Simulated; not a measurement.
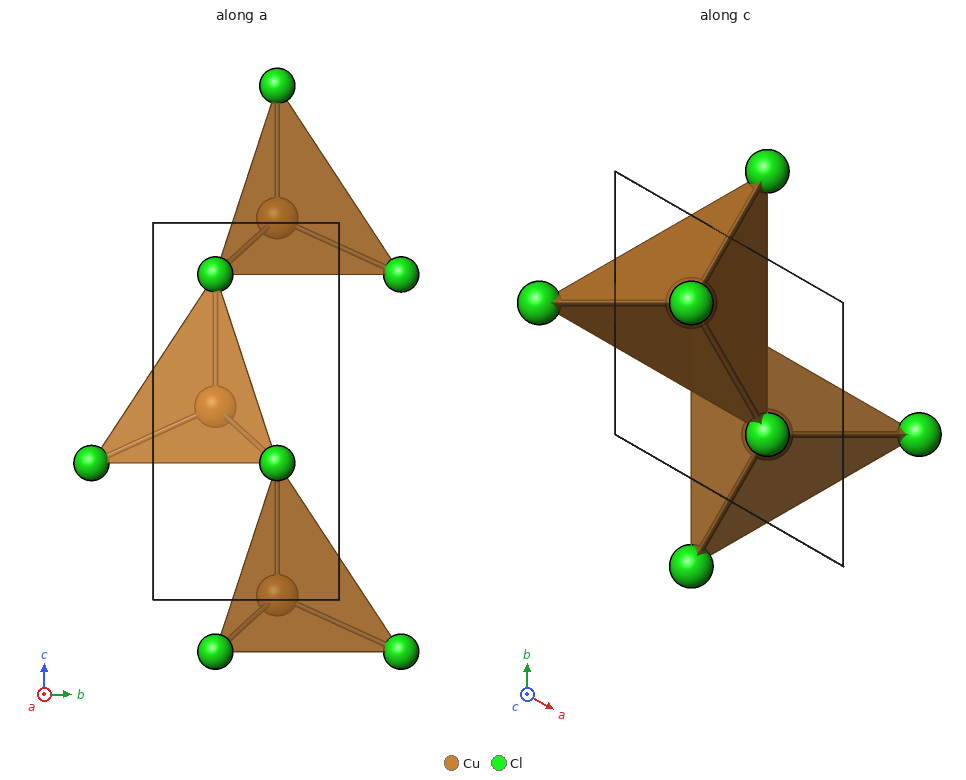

We look at a polyhedral model of the crystal along the a axis and along the c axis. The outline marks the simulation cell. Some neighbours outside the box are added.

Full input:
```yaml
crystal:
  lattice:
    - [3.6689718466, 0.0, 0.0]
    - [-1.8344859233, 3.1774228249, 0.0]
    - [0.0, 0.0, 6.4511376383]
  atoms:
    - { symbol: Cu, position: [0.3333333333, 0.6666666667, 0.0122160932] }
    - { symbol: Cu, position: [0.6666666667, 0.3333333333, 0.5122160932] }
    - { symbol: Cl, position: [0.3333333333, 0.6666666667, 0.3627839068] }
    - { symbol: Cl, position: [0.6666666667, 0.3333333333, 0.8627839068] }
kpoints:
  mp_grid: { grid: [6, 6, 4] }
  band_path:
    path:
      - [0.0, 0.0, 0.0]
      - [0.5, 0.0, 0.0]
      - [0.3333333333, 0.3333333333, 0.0]
      - [0.0, 0.0, 0.5]
      - [0.5, 0.0, 0.5]
      - [0.3333333333, 0.3333333333, 0.5]
    npoints: 1
hamiltonian:
  xc: hse06
scf:
  occupations: { method: fixed }
  n_extra_bands: 5
output:
  forces: true
  stress: true
  eigenvalues: true
```
Run as:
```sh
dft run input.yaml --threads 4 --pin off --max-ram 4608MiB --backend cpu --events-out ev --progress --plain --runs-dir out
```

Electronic-structure method: DFT, HSE06, plane waves, PAW. Parameters: a basis cut at 420 eV, k-points on a 6×6×4 grid, no spin polarisation.

> Metal or not?

A semiconductor at this level, with a gap of 2.50 eV, direct.

> What pressure does the calculation give for this cell?

The computed pressure is 3.6 GPa (compressed: it would expand).

The structure was taken from a structure type filled with these elements by a generator (whether the compound takes this form wasn't checked). The cell was then strained or its atoms displaced on purpose. It went into a calculation with the program.

Timing: the HSE06 single point behind this (4 atoms in its input) took 3 min (wall time) on 4 threads of Intel Xeon at 2.5 GHz (Skylake/Cascade Lake), with a peak memory of 1.9 GiB. The host was shared, so the time is rough. The program was a development build.
